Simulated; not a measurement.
Se (P3_121, No. 152): coordinates from a relaxation at fixed volume with DFT PBE, spin-orbit coupling, plane waves, PAW.

```yaml
crystal:
  lattice:
    - [4.48787, 0.00000, 0.00000]
    - [-2.24393, 3.88661, 0.00000]
    - [0.00000, 0.00000, 5.05670]
  atoms:
    - { symbol: Se, position: [0.22073, 0.00000, 0.83333] }
    - { symbol: Se, position: [0.00000, 0.22073, 0.16667] }
    - { symbol: Se, position: [0.77927, 0.77927, 0.50000] }
```

Question: What will a HAADF-like image along [101] show? The image is simulated as a sum over atoms of Z^1.7, blurred by a 0.59 Å probe (no channelling). The display is stretched by a gamma of 0.65; percentages refer to the linear signal. Shot noise was added.

Answer: The columns repeat on an oblique net of 3.36 × 4.23 Å with an angle of 113° (plane group p1). All columns are alike (Se). The shortest distance between visible columns is 0.86 Å in projection. Along the beam the structure repeats every 6.76 Å (by the cell; the image doesn't show it).

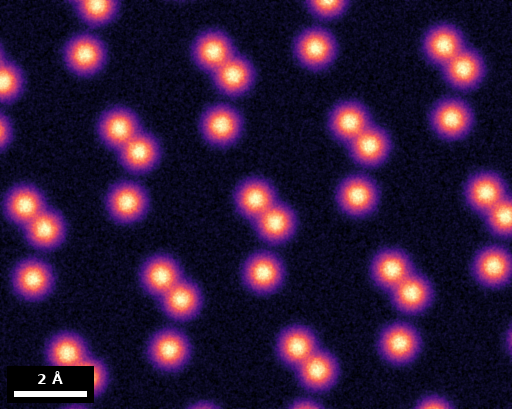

The simulated image.

Time and hardware: a run of the PBE fixed-volume relaxation with spin-orbit coupling behind this (3 atoms in its input) took 90 s on 4 threads (processor not recorded). The program was a development build.
